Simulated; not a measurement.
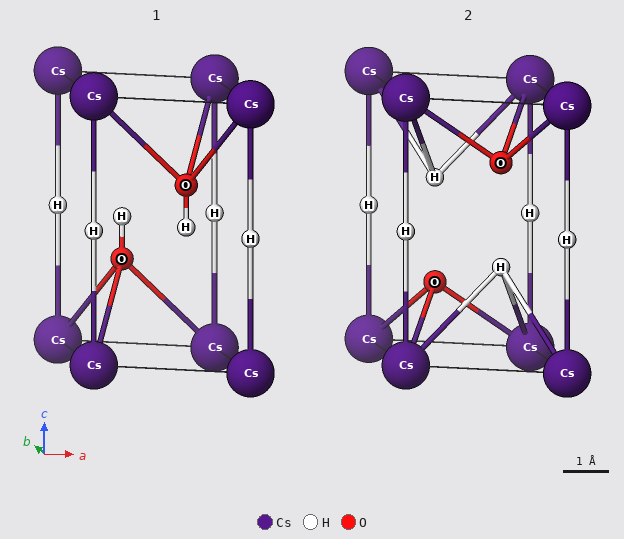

Two geometries of crystalline CsH$_{3}$O$_{2}$ (built on the Li3LaBi2 type) (coarse preliminary run), drawn at one scale. One is the start of a relaxation, the other its converged end. The picture is a ball-and-stick view of the cell of the calculation, seen slightly off an axis.

Theory: DFT PBE, scalar-relativistic, plane waves, PAW. (plane-wave cutoff 420 eV; k-point mesh 6 × 6 × 4; occupations gaussian; smearing width 0.1 eV; collinear spin; cell and atoms relaxed; force threshold 0.04 eV/Å; at most 70 steps)

Which of the two is the end point?

Answer. Structure 1 is the relaxed one. Case: Li3LaBi2 type (P-3m1, No. 164). After 10 accepted moves (11 points after the start) the energy has fallen by 1528 meV per atom. Largest force component: 1.9 eV/Å at the start, 0.0052 eV/Å at the end. The pressure goes from −4.12 to −0.10 GPa. The SCF was repeated once at an unchanged geometry on a basis and grid sized afresh for the cell, which shifted the energy by 1.4 meV per atom at most. The largest moves relative to the cell, 0.91 Å, are those of H atoms. By element the largest moves are H 0.91 Å, O 0.54 Å. Cs stays in place. The volume changes by −5.3 %, with a = b 3.842 → 3.730 Å (−2.9 %), c 6.164 → 6.192 Å (+0.4 %). Near-neighbour distances that change, for instance: H–O 2.406 → 0.974 Å, Cs–H 3.112 → 3.773 Å, Cs–O 2.721 → 3.022 Å, Cs–H 3.082 → 3.096 Å. New near contacts form, among them: H–O (2.41 → 0.97 Å). Bond angles that change, for instance: Cs–O–Cs 89.8° → 76.2°. The space group stays P-3m1 (No. 164). The program noted that the starting moments weren't kept.

The PBE cell relaxation behind this (6 atoms in its input) took 87 s of wall time on one thread of Intel Xeon Platinum 8259CL (Skylake/Cascade Lake), with a peak memory of 0.45 GiB. Launch command: `dft run input.yaml --threads 1 --pin off --max-ram 2560MiB --backend cpu --events-out ev --progress --plain --runs-dir out`. The host was shared, and the program was a development build.
